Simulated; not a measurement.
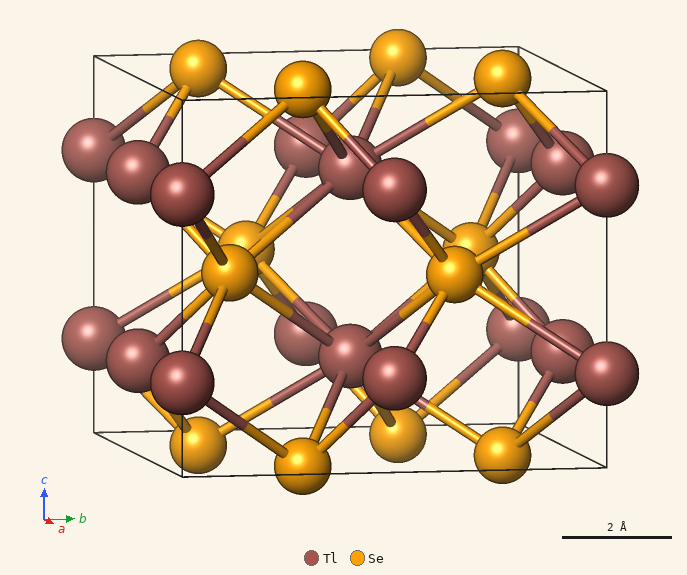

The crystal in a ball-and-stick representation, seen slightly off an axis. Atoms at the boundary of the conventional unit cell (the box) are drawn once for each face, edge or corner they touch. Cell: a = 8.00 Å, b = 8.00 Å, c = 6.99 Å, α = 90.00°, β = 90.00°, γ = 90.00°.

Shown is a generated cell, made by putting these elements into a known structure type (the compound may or may not exist in this form), as it stood before any relaxation. A calculation with the program used it as input.

**Describe the arrangement of the atoms.**

Chemical formula TlSe. It takes space group I4/mcm (No. 140) on a body-centred tetragonal lattice. It has 16 atoms to the cell (8 Tl, 8 Se). Numbers of contacts at bonding distance: Tl 4 to 8 (mean 6.0) and Se 6.

Theory: DFT, PAW plane waves, B3LYP. Numerical settings: plane waves up to 420 eV, k-points about 0.30 Å⁻¹ apart, Methfessel-Paxton smearing of 0.13 eV, no spin polarisation.

**How large a gap does the method give, if there is one?**

A semiconductor at this level, with a gap of 1.40 eV on the k-mesh.

**What are the atomic charges by Bader's partition?**

Tl +0.57 to +0.73 e; Se -0.65 e.

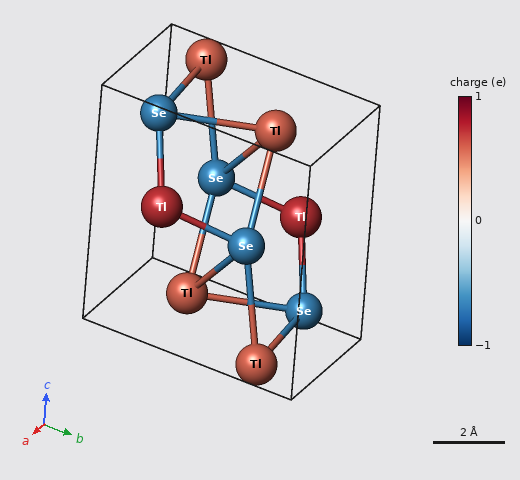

The atoms coloured by those charges. The run's cell of 8 atoms is drawn, so axes and origin can differ from the first picture.

**Is the structure relaxed at this level of theory?**

No. The largest force is 0.15 eV/Å, on Se. The pressure is 4.8 GPa, so the cell would expand.

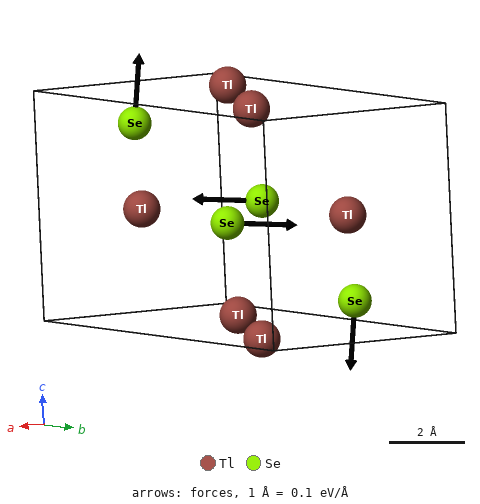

The forces as arrows. The run's cell of 8 atoms is drawn, so axes and origin can differ from the first picture.

Run time: the run behind this (8 atoms in its input) took 13 min of wall time on 2 threads of AMD EPYC 7R43 (Zen 3), with a peak memory of 4.3 GiB. Command: `dft run input.yaml --threads 2 --pin off --max-ram 5120MiB --backend cpu --events-out ev --progress --plain --runs-dir out`. The host was shared with other jobs. The program was a development build.
